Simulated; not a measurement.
# Geometry relaxation, with input and output: Ba$_{8}$TiZr$_{7}$O$_{24}$ (part 2 of 2)

Ba$_{8}$TiZr$_{7}$O$_{24}$ (defect cell, 40 atoms in the cell); DFT, PBEsol, PAW, plane waves; cutoff 420 eV, 1×1×1 k-mesh, Fermi–Dirac smearing of 0.01 eV.

### Output, continued
```
SCF iter   1: F=—  HF=-91802.793465 eV  |F-HF|=—  |Δ(HF+E_count)|=         —  Δρ=1.15e-3  dr2=7.91e-3  ethr=1.30e-5  ⟨swp⟩=3.0  Hψ=402  notcnv=0  defer=33
preconditioner: auto → Resta (q_TF=auto, 2.468 Å⁻¹)  ε∞=3.9  [insulator: Δε(μ)=2.947 eV  Ē_g=15.445 eV  σ=0.010 eV  W_gap=1.00  n_scr=146 (ndim 8)  ℏωp=26.5 eV  f_vac=0.014  D(μ)=0.00/eV (n_scr^D=0)  ε∞_Penn≈3.9]
SCF iter   2: F=—  HF=-91802.791981 eV  |F-HF|=—  |Δ(HF+E_count)|=   1.48e-3  Δρ=5.76e-4  dr2=1.69e-3  ethr=2.47e-6  ⟨swp⟩=2.0  Hψ=263  notcnv=0  defer=33
SCF iter   3: F=—  HF=-91802.791376 eV  |F-HF|=—  |Δ(HF+E_count)|=   6.05e-4  Δρ=3.38e-4  dr2=6.89e-4  ethr=5.29e-7  ⟨swp⟩=2.0  Hψ=294  notcnv=0  defer=33
SCF iter   4: F=—  HF=-91802.791259 eV  |F-HF|=—  |Δ(HF+E_count)|=   1.16e-4  Δρ=8.32e-5  dr2=4.20e-5  ethr=2.15e-7  ⟨swp⟩=2.0  Hψ=294  notcnv=0  defer=33
SCF iter   5: F=—  HF=-91802.791261 eV  |F-HF|=—  |Δ(HF+E_count)|=   1.78e-6  Δρ=6.35e-5  dr2=2.54e-5  ethr=1.31e-8  ⟨swp⟩=2.0  Hψ=327  notcnv=0  defer=33
SCF iter   6: F=-91802.791258 eV  HF=-91802.791258 eV  |F-HF|=2.06e-7  |Δ(HF+E_count)|=   2.87e-6  Δρ=1.39e-5  dr2=9.44e-7  ethr=7.66e-10  ⟨swp⟩=12.0  Hψ=1084  notcnv=0
SCF 14 converged in 6 iterations: F = -91802.791258 eV  dr2 = 9.44e-7
relax step  14: F+E_penalty+E_count = -91802.79125843 eV  Δ(F+E_penalty+E_count) = -5.899e-3 eV  max|allowed force component| = 2.553e-2 eV/Å  Δτ_max = 0.0162 Å  (6 SCF iters, dr2 threshold 2.45e-6 eV, accepted)
iter 1 solved again at ethr=3.02e-10 eV; its pass at ethr=3.10e-3 eV (dr2=9.65e-7 eV) is discarded
SCF iter   1: F=—  HF=-91802.791178 eV  |F-HF|=—  |Δ(HF+E_count)|=         —  Δρ=1.44e-5  dr2=9.66e-7  ethr=3.02e-10  ⟨swp⟩=1.0  Hψ=468  notcnv=0
preconditioner: auto → Resta (q_TF=auto, 2.468 Å⁻¹)  ε∞=3.9  [insulator: Δε(μ)=2.924 eV  Ē_g=15.441 eV  σ=0.010 eV  W_gap=1.00  n_scr=146 (ndim 8)  ℏωp=26.5 eV  f_vac=0.014  D(μ)=0.00/eV (n_scr^D=0)  ε∞_Penn≈3.9]
SCF iter   2: F=—  HF=-91802.791258 eV  |F-HF|=—  |Δ(HF+E_count)|=   8.07e-5  Δρ=8.49e-6  dr2=3.91e-7  ethr=3.02e-10  ⟨swp⟩=2.0  Hψ=327  notcnv=0
SCF iter   3: F=—  HF=-91802.791259 eV  |F-HF|=—  |Δ(HF+E_count)|=   1.59e-7  Δρ=5.53e-6  dr2=1.91e-7  ethr=1.22e-10  ⟨swp⟩=2.0  Hψ=327  notcnv=0
SCF iter   4: F=-91802.791259 eV  HF=-91802.791259 eV  |F-HF|=2.73e-8  |Δ(HF+E_count)|=   8.45e-8  Δρ=2.76e-6  dr2=4.14e-8  ethr=3.13e-11  ⟨swp⟩=4.0  Hψ=684  notcnv=0
SCF 15 converged in 4 iterations: F = -91802.791259 eV  dr2 = 4.14e-8
relax step  15: F+E_penalty+E_count = -91802.79125870 eV  Δ(F+E_penalty+E_count) = -2.680e-7 eV  max|allowed force component| = 2.546e-2 eV/Å  Δτ_max = 0.0000 Å  (4 SCF iters, accepted)
```

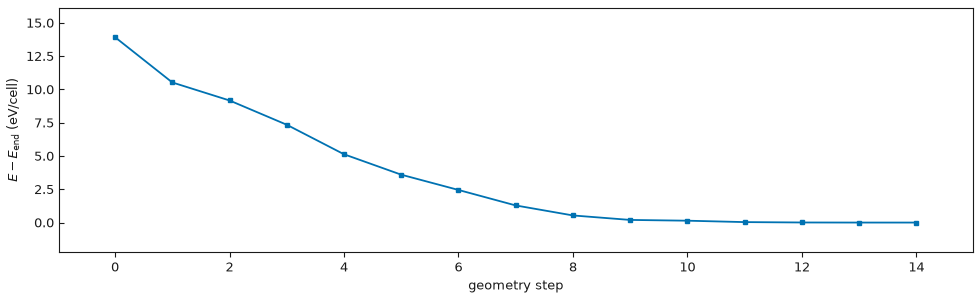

Fig. 1: Progress of the relaxation, step by step (the first geometry is step 0 here and step 1 in the log).

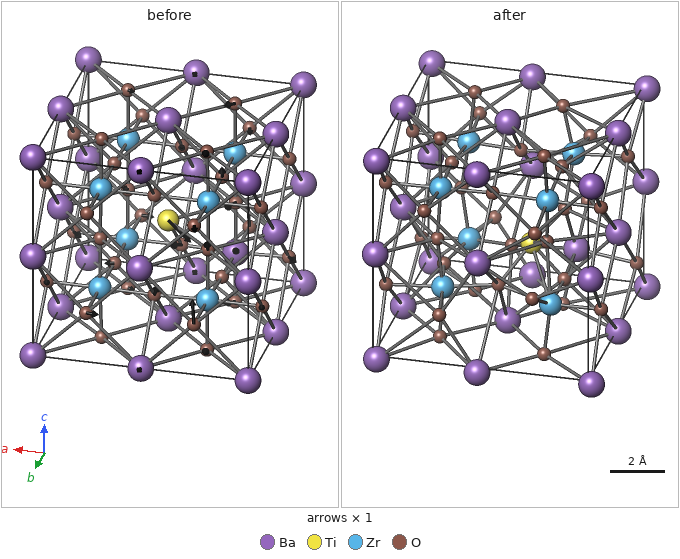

Fig. 2: Before (left) and after (right) the relaxation, at one scale (ball-and-stick view of the cell of the calculation (origin shifted), seen at an oblique angle). The black arrows give the displacements, at true length. The energy falls by 13.926 eV per cell of the calculation in 14 geometry steps. The largest force component goes from 5.6 to 0.025 eV/Å. Ti9 moves most: 1.22 Å. Largest moves by element: Ti 1.22 Å, O 1.01 Å, Ba 0.38 Å, Zr 0.21 Å. The cell doesn't change. Among the contacts that change: Ba5–O29 2.975 → 4.092 Å, Ti9–O35 2.973 → 1.860 Å, Ti9–O29 2.927 → 1.847 Å, Ti9–O18 2.937 → 1.863 Å. New near contacts form: Ti9–O18 (2.94 → 1.86 Å), Ti9–O20 (2.93 → 1.96 Å), Ti9–O29 (2.93 → 1.85 Å), Ti9–O31 (2.98 → 2.10 Å). Near contacts open: Ba1–O33 (2.97 → 3.96 Å), Ba2–O18 (2.98 → 3.84 Å), Ba5–O29 (2.98 → 4.09 Å), Ba5–O33 (2.96 → 3.82 Å). Among the angles that change: Ti9–O29–Zr13 91.0° → 153.5°, Ba8–O29–Zr13 178.2° → 120.1°, Ba8–O33–Zr11 178.6° → 123.5°. (Atoms are counted from 1 in the order of the input.)

```
SCF converged after 4 iterations
Free energy (F): -91802.791259 eV
Harris-Foulkes:  -91802.791259 eV  (|F-HF|=2.73e-8)
Internal energy: -91802.791259 eV  (E = F + TS)
E sigma→0 (E₀):  -91802.791259 eV
Fermi energy:    11.005489 eV
--- Per-component energies (eV) ---
  E_band       = -864.140351
  E_kinetic    = 8211.995498
  E_local      = -16553.622306  (includes V_loc(G=0)·N_el)
  E_nonlocal   = 2174.466782
  E_hartree    = 6008.053219
  E_xc         = -4343.542328
  E_vxc        = -4835.354403  (∫ρ·V_xc dr)
  E_paw        = -66092.075825  (= ΣΔE_a)
  E_vpaw       = -1877.789676  (= ΣTr[D̂ρ^β])
  E_aug_tail   = 0.058873  (compensation charges beyond the density's cutoff)
  E_ewald      = -21211.482974
  E_core_change = 3.357802  (= ΣΔE_core)
  E_smearing   = -0.000000  (= −TS)
  E_closure    = -0.000000  (closes the sum)
  Σ components = -91802.791259   (vs F -91802.791259, Δ=0.00e0)
--- Forces (eV/Å), atoms counted from 1 ---
  atom   1  Ba     0.01310950    -0.00386743     0.01444633
  atom   2  Ba     0.00555706    -0.00480615    -0.01019418
  atom   3  Ba    -0.00243639     0.00401793     0.00962338
  atom   4  Ba    -0.00663608     0.00080039    -0.00584434
  atom   5  Ba     0.00454014    -0.00283332     0.01493836
  atom   6  Ba    -0.00157017     0.00083987    -0.00717296
  atom   7  Ba     0.00292483     0.00240666     0.00769061
  atom   8  Ba    -0.00847906     0.00331083    -0.00043711
  atom   9  Ti    -0.02545595    -0.00851174    -0.02403854
  atom  10  Zr    -0.01090381     0.01466450    -0.00092367
  atom  11  Zr    -0.00052523     0.01125357     0.00111114
  atom  12  Zr    -0.00237823    -0.01749212     0.00458249
  atom  13  Zr     0.01274067     0.00502155     0.00135199
  atom  14  Zr     0.01654525     0.00305123    -0.00003878
  atom  15  Zr     0.00905329    -0.00604285     0.00066845
  atom  16  Zr     0.01374318     0.00122046    -0.00861254
  atom  17  O     -0.00060418    -0.00509428    -0.00980283
  atom  18  O      0.00640932    -0.00189519     0.00392184
  atom  19  O     -0.00668348     0.00445209    -0.01343103
  atom  20  O     -0.00051038     0.00270342     0.02395305
  atom  21  O     -0.00071499    -0.00275210    -0.01018230
  atom  22  O     -0.00894203     0.00257828     0.01841413
  atom  23  O     -0.00037304    -0.00443153    -0.00371820
  atom  24  O      0.00125669    -0.00490931     0.01163626
  atom  25  O     -0.01575815    -0.00108298    -0.00535202
  atom  26  O     -0.00587134     0.00082622    -0.00206623
  atom  27  O      0.00240049    -0.00398003     0.00043829
  atom  28  O     -0.00275115     0.00526405    -0.00211447
  atom  29  O     -0.00711961     0.00925762     0.00070303
  atom  30  O      0.00673786    -0.00038875    -0.00562095
  atom  31  O     -0.00896652    -0.00660394    -0.00246660
  atom  32  O     -0.00741238     0.00055751    -0.00221277
  atom  33  O      0.00159433     0.00126183     0.00464530
  atom  34  O     -0.00298793     0.00303158     0.00245038
  atom  35  O      0.01630067    -0.02281138     0.01096911
  atom  36  O      0.00002005     0.01190847    -0.01172565
  atom  37  O      0.00679648     0.01014804     0.00083607
  atom  38  O     -0.00021401     0.00842777    -0.00252888
  atom  39  O      0.00677199    -0.00224119     0.00220806
  atom  40  O      0.00076159    -0.00725416    -0.00614756
  max |Σ_I F_I| component: 4.33e-5 eV/Å
--- Band table (eV) ---
  k-point 0: bands = ["-46.5276", "-37.4983", "-37.4412", "-37.4200", "-37.2610", "-37.2555", "-37.1937", "-37.1045", "-23.1185", "-22.9603", "-22.8861", "-15.9308", "-15.9163", "-15.9086", "-15.8699", "-15.8472", "-15.8206", "-15.8026", "-15.7545", "-15.7105", "-15.7034", "-15.6867", "-15.6707", "-15.6554", "-15.6406", "-15.6328", "-15.6116", "-15.5930", "-15.4610", "-15.4519", "-15.3938", "-15.3671", "-15.3006", "-15.2607", "-15.2077", "-15.1641", "-15.1375", "-15.0262", "-14.9582", "-14.4884",
      "-7.4006", "-6.9760", "-6.8462", "-6.7976", "-6.7453", "-6.7026", "-6.5746", "-6.4997", "-6.4122", "-6.3255", "-6.2772", "-6.2353", "-6.1607", "-6.1068", "-6.0341", "-5.9492", "-5.9104", "-5.8637", "-5.8345", "-5.7496", "-5.7068", "-5.6868", "-5.5788", "-5.5358", "-0.9507", "-0.8681", "-0.8054", "-0.7565", "-0.6954", "-0.6446", "-0.6295", "-0.6137", "-0.5608", "-0.5231", "-0.4994", "-0.4831", "-0.4308", "-0.3828", "-0.3698", "-0.3252",
      "-0.2648", "-0.2273", "-0.2103", "-0.1502", "-0.0909", "0.2994", "0.3830", "0.4399", "5.5053", "5.6784", "5.8780", "5.9384", "6.0129", "6.0406", "6.0571", "6.0737", "6.1850", "6.2588", "6.3005", "6.3279", "6.3782", "6.4278", "6.4653", "6.5220", "6.7019", "6.7432", "6.8581", "6.9076", "6.9411", "7.0579", "7.1065", "7.1313", "7.2114", "7.2913", "7.3221", "7.3755", "7.4142", "7.4323", "7.4626", "7.5347",
      "7.6087", "7.6444", "7.6961", "7.7510", "7.7742", "7.8258", "7.8950", "7.9582", "7.9953", "8.0608", "8.1152", "8.2161", "8.2473", "8.2742", "8.3196", "8.3401", "8.4203", "8.4343", "8.4770", "8.5003", "8.5434", "8.5886", "8.6411", "8.6811", "8.7045", "8.7625", "8.8079", "8.8428", "8.8899", "8.9376", "8.9898", "9.0414", "9.0894", "9.1295", "9.2147", "9.2437", "9.3069", "9.3278", "9.4578", "9.5434",
      "12.4676", "12.8313", "12.9121", "13.4020", "13.5607", "13.6350", "13.7871", "14.0325", "14.0891", "14.2814", "14.3909", "14.5767", "14.6358", "14.6774", "14.7398", "14.8093", "14.8587", "14.9635", "15.0086", "15.1153", "15.2189", "15.3104", "15.4029", "15.4612", "15.5595", "15.5999", "15.6743", "15.7449", "15.8652", "15.9105", "16.0810", "16.1552", "16.2682", "16.3319", "16.4020", "16.4755", "16.5302", "16.6142", "16.6793", "16.7174"]
--- Relaxed structure (15 steps of the walk, 15 accepted, 0 SCFs on fresh bases) ---
  F+E_penalty+E_count = -91802.79125870 eV   max|allowed force component| = 2.546e-2 eV/Å
  atoms:
    - { symbol: Ba, position: [0.9830501970252277, -0.0019521091854479474, -0.01887342147454041] }
    - { symbol: Ba, position: [0.9897744066248214, -0.0066038070904866, 0.5084483771801025] }
    - { symbol: Ba, position: [0.990464966880921, 0.48801708636141733, 0.9970017641593528] }
    - { symbol: Ba, position: [-0.01284543146870865, 0.5011122861041487, 0.5024970227572483] }
    - { symbol: Ba, position: [0.5156648457203418, -0.0015973000246500418, 0.9731209558622617] }
    - { symbol: Ba, position: [0.5171695925701475, 0.9816129462502683, 0.517822155269488] }
    - { symbol: Ba, position: [0.5026012189969489, 0.49675131219943386, -0.008224177932697042] }
    - { symbol: Ba, position: [0.2564144724608166, 0.2096977692093122, 0.24213521774283076] }
    - { symbol: Ti, position: [0.3892290005426413, 0.5084064065069038, 0.40273294141288807] }
    - { symbol: Zr, position: [0.25757226299139735, 0.2532430117960407, 0.7441149193381525] }
    - { symbol: Zr, position: [0.23415776657537885, 0.7636877823240308, 0.2392050463710426] }
    - { symbol: Zr, position: [0.2528573932756507, 0.7438622516962531, 0.749695439324497] }
    - { symbol: Zr, position: [0.7441625363400192, 0.25058543862542004, 0.2514363107726777] }
    - { symbol: Zr, position: [0.7460829451832838, 0.25172814456528386, 0.7406457347636594] }
    - { symbol: Zr, position: [0.7408856204640379, 0.7419656520395758, 0.2516770305211065] }
    - { symbol: Zr, position: [0.7504360902988884, 0.7408635228107773, 0.7484955819212396] }
    - { symbol: O, position: [0.3122867771661753, 0.23429662100225393, 0.9693279326880087] }
    - { symbol: O, position: [0.2732235747639861, 0.35473857609357556, 0.5147910305986158] }
    - { symbol: O, position: [0.2533818167112283, 0.8046395389922493, 0.004019161986967886] }
    - { symbol: O, position: [0.2726686766060319, 0.6814685128616729, 0.5095504981453389] }
    - { symbol: O, position: [0.7175143245273605, 0.2556814032204832, -0.002573195046360108] }
    - { symbol: O, position: [0.7843716455528568, 0.2354030056152042, 0.49767216290316674] }
    - { symbol: O, position: [0.7525379352605942, 0.74998914302587, 1.0028638033898665] }
    - { symbol: O, position: [0.7611799188528794, 0.7607825262667859, 0.5018870186503146] }
    - { symbol: O, position: [-0.026531446550565392, 0.2207697676957638, 0.2111973296006445] }
    - { symbol: O, position: [1.0065710112086443, 0.2507380368970458, 0.7609782024966749] }
    - { symbol: O, position: [0.9939586470175351, 0.7837693439710947, 0.2529426939590606] }
    - { symbol: O, position: [0.004097088435221805, 0.7481561344268363, 0.7474457819234019] }
    - { symbol: O, position: [0.518722654572558, 0.36016775692866004, 0.302571158112978] }
    - { symbol: O, position: [0.5092613863072138, 0.22845277318453494, 0.718099521077516] }
    - { symbol: O, position: [0.4934516782645955, 0.6953451409033196, 0.2707601504176451] }
    - { symbol: O, position: [0.504402815319647, 0.7580542933076825, 0.7628129819090248] }
    - { symbol: O, position: [0.26945443919017315, -0.04364843849926474, 0.35615478477231194] }
    - { symbol: O, position: [0.24538012359414632, 1.0009158757138386, 0.7112303511166127] }
    - { symbol: O, position: [0.23410101402016864, 0.5150198416146085, 0.24351888471106] }
    - { symbol: O, position: [0.24718200863570217, 0.5082586984623644, 0.8067313616507] }
    - { symbol: O, position: [0.6900374022637734, 0.003165563534826904, 0.24470033912048786] }
    - { symbol: O, position: [0.7611073438693192, 0.9971133873765804, 0.7580799664265998] }
    - { symbol: O, position: [0.7959954785036294, 0.5067061733050319, 0.246795118822705] }
    - { symbol: O, position: [0.7615218014253118, 0.4979699299107009, 0.7562170625773489] }
--- Löwdin populations: 40 sites ---
  site symbol       q [e]
     0     Ba      8.2044
     1     Ba      8.2052
     2     Ba      8.2073
     3     Ba      8.2026
     4     Ba      8.2036
     5     Ba      8.1949
     6     Ba      8.2031
     7     Ba      8.1844
     8     Ti     10.7467
     9     Zr     10.8076
    10     Zr     10.8686
    11     Zr     10.7818
    12     Zr     10.8030
    13     Zr     10.8212
    14     Zr     10.7758
    15     Zr     10.8283
    16      O      6.9797
    17      O      6.7936
    18      O      6.8320
    19      O      6.7640
    20      O      6.9076
    21      O      6.8414
    22      O      6.8631
    23      O      6.8495
    24      O      6.9841
    25      O      6.9038
    26      O      6.8208
    27      O      6.8604
    28      O      6.7869
    29      O      6.8010
    30      O      6.8079
    31      O      6.8516
    32      O      6.9558
    33      O      6.8921
    34      O      6.7721
    35      O      6.8551
    36      O      6.9111
    37      O      6.9256
    38      O      6.8449
    39      O      6.8124
  spilling = 0.010453 (of n_electrons = 320.000000)
```

### Key numbers

| quantity | value |
| --- | --- |
| outcome | converged |
| electrons treated | 320 |
| free energy | −91802.7913 eV |
| Fermi energy | 11.005 eV |
| largest force (length of the vector) at the end | 0.036 eV/Å |
| hardware | 8 threads of Intel Xeon, 14 GiB of memory available, shared host |
| wall time | 37 s (CPU time 3.8 min) |
| peak memory | 1.2 GiB |

### Notes

The k-point mesh may be coarse for a cell of this size, so the results may not be converged.
